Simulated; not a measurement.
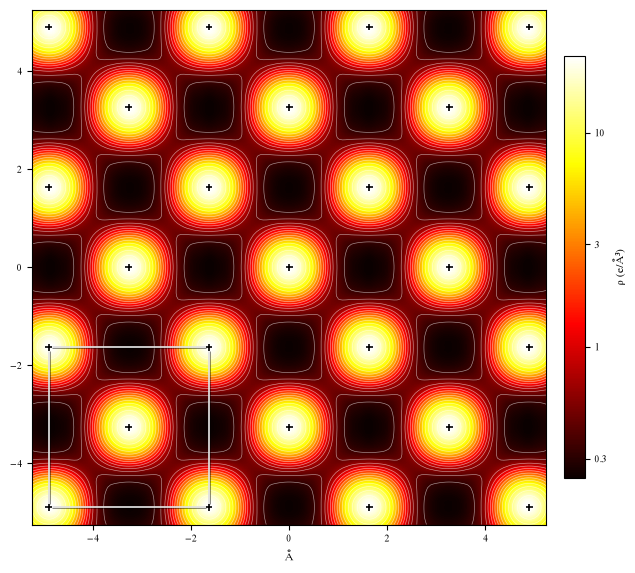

The valence charge density (pseudo) on a plane through atoms (crosses mark nuclei in the plane).

Level of theory: DFT, PBEsol, plane waves (420 eV) with PAW, scalar-relativistic.

Candidates:
A. In, a = 3.40 Å, b = 3.40 Å, c = 11.04 Å, α = 90.00°, β = 90.00°, γ = 120.00°. Space group P6₃/mmc; set up as In, dhcp; a generated structure, not necessarily the stable one; changed on purpose from its base cell (volume × 1.08); computed pressure about −3 GPa in this cell.
B. Te, a = 3.27 Å, b = 3.27 Å, c = 3.27 Å, α = 90.00°, β = 90.00°, γ = 90.00°. Space group Pm-3m; set up as Te, simple cubic; a generated structure, not necessarily the stable one; changed on purpose from its base cell (volume × 1.12); computed pressure about −5 GPa in this cell.
C. Cr, a = 3.26 Å, b = 3.26 Å, c = 3.26 Å, α = 60.00°, β = 60.00°, γ = 60.00°. Space group Pm-3m; set up as Cr, simple cubic; a generated structure, not necessarily the stable one; the program warned that a starting moment wasn't kept; spin-polarised, but the moments vanished.

> Which system is this?

Candidate C: Cr on the (110) plane of the calculation cell, which holds Cr. Cr–Cr (2.31 Å): ρ at the midpoint is about 0.5 e/Å³.

Cost: 3 timed runs behind this took 1.1 to 43 s of wall time each, on 2 threads of Arm Neoverse V1 or Arm Neoverse V2. Launch command: `dft run input.yaml --threads 2 --pin off --max-ram 5120MiB --backend cpu --events-out ev --progress --plain --runs-dir out`. The hosts were shared, and the program was a development build.
